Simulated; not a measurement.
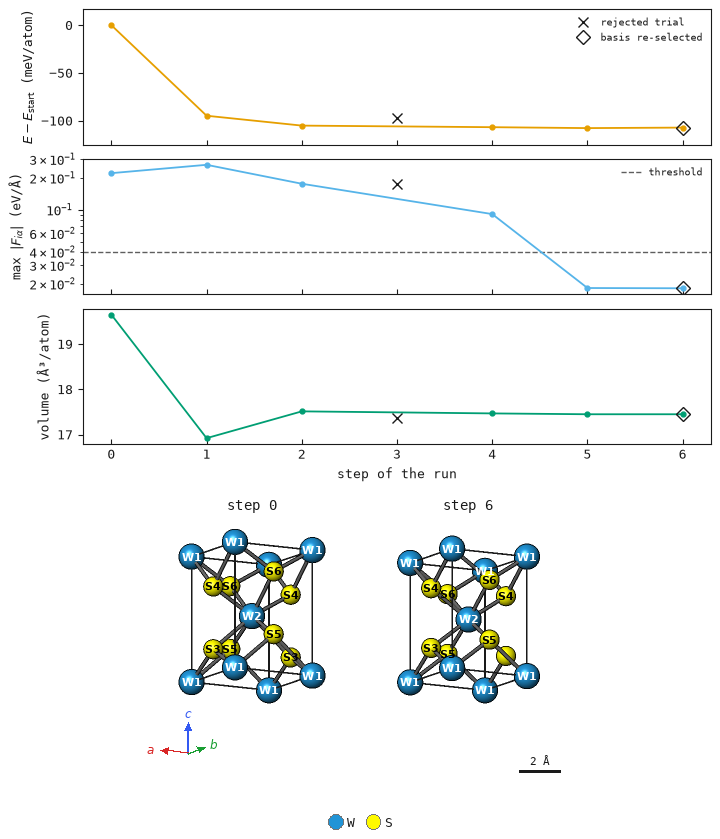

First and last geometry of a relaxation of crystalline WS2 (built on the tetragonal zirconia_137 type) (coarse preliminary run), with the history of the run. Style: ball-and-stick. Shown: the cell of the calculation, from a free direction.

Case: tetragonal zirconia type (P4_2/nmc, No. 137).

Method: DFT r2SCAN, scalar-relativistic, plane waves, PAW.

Input file:
```yaml
crystal:
  lattice:
    - [4.3426507908, 0.0, 0.0]
    - [0.0, 4.3426507908, 0.0]
    - [0.0, 0.0, 6.2517458201]
  atoms:
    - { symbol: W, position: [0.0, 0.0, 0.0], spin: 1.4 }
    - { symbol: W, position: [0.5, 0.5, 0.5], spin: 1.4 }
    - { symbol: S, position: [0.0, 0.5, 0.203] }
    - { symbol: S, position: [0.0, 0.5, 0.703] }
    - { symbol: S, position: [0.5, 0.0, 0.297] }
    - { symbol: S, position: [0.5, 0.0, 0.797] }
basis:
  ecutwfc: 500
kpoints:
  mp_grid: { grid: [4, 4, 4] }
hamiltonian:
  xc: r2scan
scf:
  occupations: { method: gaussian, width: 0.1 }
  lower_state_search: "off"
output:
  forces: true
  stress: true
  eigenvalues: true
  populations: true
magnetization:
  spin_polarized: true
relax:
  adjacent_minimum: "off"
  f_tol: 0.04
  max_steps: 70
  cell: { stress_tol: 0.4 }
```

Launched with:
```bash
dft run input.yaml --threads 1 --pin off --max-ram 2560MiB --backend cpu --events-out ev --progress --plain --runs-dir out
```

Question: Read the history and describe the run.

Answer: It converged. The energy falls by 107 meV per atom in 4 accepted moves (6 points after the start). The largest force component goes from 0.22 to 0.018 eV/Å. Pressure: −11.92 GPa at the start and −0.09 GPa at the end. The line search rejected the trial step at point 3 of the run, counted from 0. At 1 point the geometry stayed and the basis and grid were re-selected for the new cell (energy shift of 0.5 meV per atom at most each time). The largest moves relative to the cell, 0.15 Å, are those of S3, S4, S5 and S6. S5 goes along −c. W stays in place. Cell: a = b 4.343 → 4.194 Å (−3.4 %), c 6.252 → 5.953 Å (−4.8 %). Volume −11.2 %. Near-neighbour distances that change, for instance: W1–S4 2.857 → 2.648 Å, W1–S3 2.515 → 2.499 Å. Among the angles between lasting bonds that change: W2–S3–W2 98.9° → 104.7°, W1–S3–W1 119.4° → 114.1°. The space group stays P4_2/nmc (No. 137).

Time and hardware: the r2SCAN cell relaxation behind this (6 atoms in its input) took 2 min (wall time) on one thread of Intel Xeon 6975P-C (Granite Rapids), with a peak memory of 0.7 GiB. The host was shared, so the time is rough. The program was a development build.
